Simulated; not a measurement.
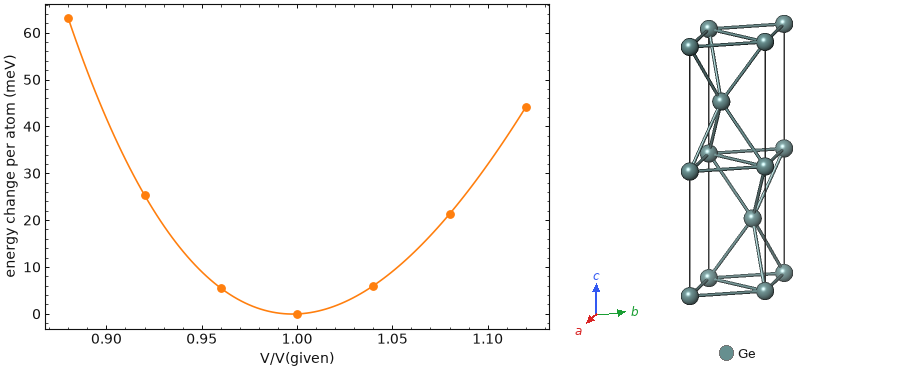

The plot gives the computed energy change per atom against V/V(given) for Ge, space group P6_3/mmc (No. 194). The conventional cell is drawn beside the plot.

The given structure:
```yaml
crystal:
  lattice:
    - [3.03673, 0.00000, 0.00000]
    - [-1.51836, 2.62988, 0.00000]
    - [0.00000, 0.00000, 9.95568]
  atoms:
    - { symbol: Ge, position: [0.00000, 0.00000, 0.00000] }
    - { symbol: Ge, position: [0.00000, 0.00000, 0.50000] }
    - { symbol: Ge, position: [0.33333, 0.66667, 0.25000] }
    - { symbol: Ge, position: [0.66667, 0.33333, 0.75000] }
```

Method: plane-wave DFT, scalar-relativistic PAW made under PBE with cores redone for the functional, no dispersion; the given relaxed cell is scaled uniformly, energy at zero smearing counts from the unscaled cell, pressure at the given Fermi-Dirac smearing is positive in compression. Level: revPBE, no spin polarisation.

wave cutoff 420 eV; smearing width 0.1 eV; k mesh 16×16×5.

V(given) is 19.88 Å³/atom.

From this curve and the settings, what does the calculation give for the pressure at the same points?

The pressure falls from 9.81 GPa at V/V(given) 0.88 to −5.27 GPa at 1.12, and changes sign near 1.00.

| V/V(given) | pressure (GPa) |
| --- | --- |
| 0.88 | 9.81 |
| 0.92 | 5.74 |
| 0.96 | 2.50 |
| 1.00 | −0.10 |
| 1.04 | −2.19 |
| 1.08 | −3.89 |
| 1.12 | −5.27 |

Cost: 7 timed runs behind this (revPBE equation of state; inputs of 4 atoms) took 7.7 to 12 s of wall time each (median 9.4 s), on 2 threads (processor not recorded). The program was a development build.
